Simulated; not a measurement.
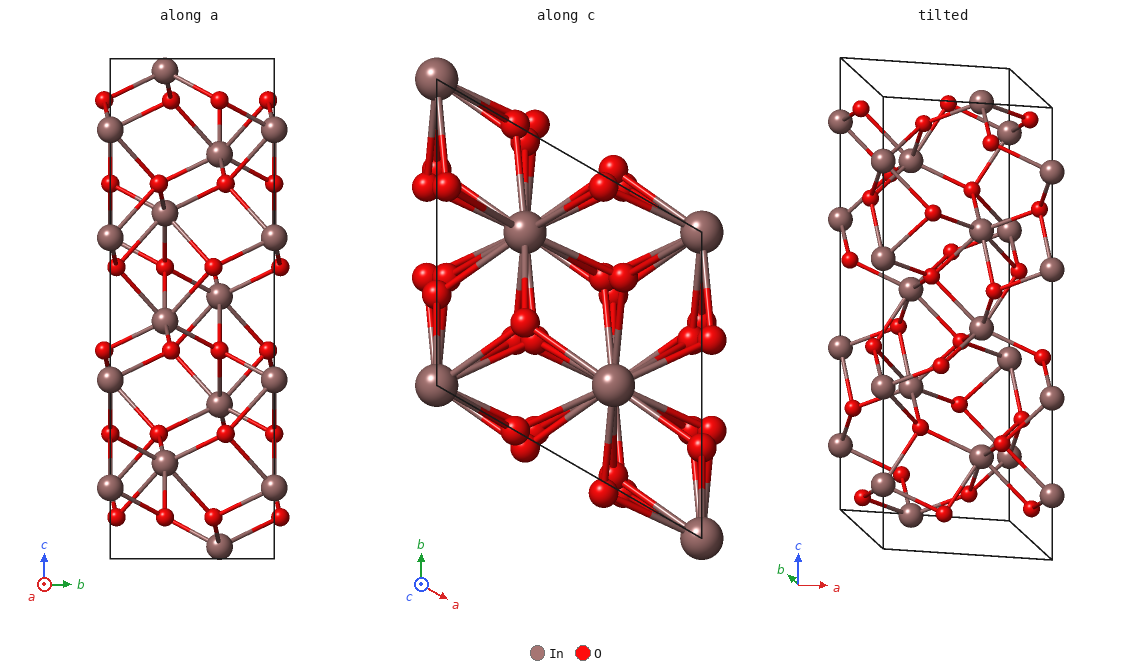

Structure drawing (ball-and-stick), viewed along the a axis, along the c axis and slightly off an axis. Atoms at the boundary of the conventional unit cell (the box) are drawn once for each face, edge or corner they touch.

Unit-cell dimensions: a = 5.49 Å, b = 5.49 Å, c = 14.51 Å, α = 90.00°, β = 90.00°, γ = 120.00°.

Sticks join In–O up to 2.67 Å (cut-off distances).

The composition is In2O3.

**Identify the Bravais lattice.**

Rhombohedral (trigonal R) lattice; the crystal system is trigonal.

**What space-group symmetry does the structure have?**

R-3c (No. 167), with In on 12c and O on 18e.

**What is In bonded to?**

Each In has six O at about 2.1 to 2.3 Å.

It goes back to a structure as deposited in the Crystallography Open Database. Earlier steps of the study may have refined or changed the cell and positions. It was run through an electronic-structure code as a DFT input.

Timing: the run behind this (10 atoms in its input) needed 2.1 min of wall time on one thread of Arm Neoverse V2. The host was shared with other jobs. The program was a development build.
